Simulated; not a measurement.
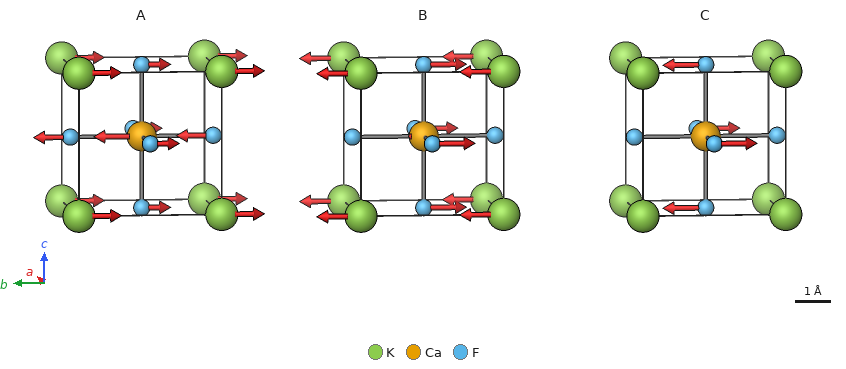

Modes of solid KCaF3 (a generated structure) at a fixed volume, space group Pm-3m (No. 221), at the zone centre (one member of each degenerate set). Displacements are drawn as red arrows; their common scale and sign are arbitrary. A ball-and-stick model of the cell of the calculation, seen from a free direction. Only the shorter bonds are drawn.

The calculation used DFT PBEsol, scalar-relativistic, plane waves, PAW.

Frequencies are those without the non-analytic (LO–TO) term.

Question: Give the symmetry species and the selection rules of each.

Answer: A is T₁u, infrared-active by symmetry (146 cm⁻¹). B is T₁u, infrared-active by symmetry (20 cm⁻¹). C is T₂u, silent by symmetry (neither infrared- nor Raman-active) (66i cm⁻¹). The crystal has a centre of inversion, so no mode is both.

The PBEsol phonon run behind this needed 3.1 min of wall time on one thread of Intel Xeon at 2.5 GHz (Skylake/Cascade Lake), with a peak memory of 0.84 GiB. The host was shared, so the time is rough. The program was a development build.
